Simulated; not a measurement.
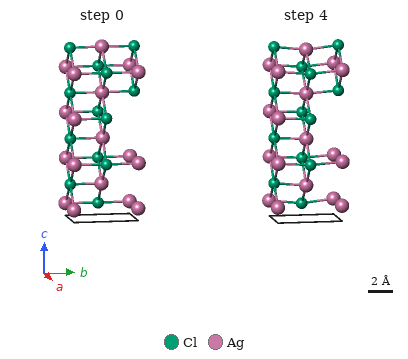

The structure of a slab of composition Cl8Ag8 before (left) and after (right) a relaxation, at one scale.

Style: ball-and-stick. Shown: the cell of the calculation, outlined in the plane, without the vacuum (origin shifted), slightly off an axis.

All numbers below come from DFT, PBEsol, PAW, plane waves. Settings: plane-wave cutoff 420 eV; k-point mesh 6 × 4 × 1; no spin polarisation; atoms relaxed in a fixed cell; force threshold 0.03 eV/Å; at most 80 steps.

What changed between the two?

After 4 geometry steps the energy has fallen by 0.126 eV per cell of the calculation. The largest force component goes from 0.29 to 0.012 eV/Å. The largest move relative to the structure's centre is that of an Ag atom, 0.26 Å along the normal (−c). By element the largest moves are Ag 0.26 Å, Cl 0.09 Å. The cell doesn't change. Among the contacts that change: Ag–Cl 2.737 → 2.606 Å, Ag–Cl 2.762 → 2.642 Å, Ag–Cl 2.684 → 2.788 Å, Ag–Cl 2.706 → 2.607 Å. Bond angles that change, for instance: Ag–Cl–Ag 178.6° → 167.1°, Cl–Ag–Cl 178.6° → 167.1°, Cl–Ag–Cl 179.9° → 169.4°. Cost: 4.2 s on 1 × NVIDIA GB200 with 8 threads of Arm Neoverse-V2, peak memory 1.9 GiB.
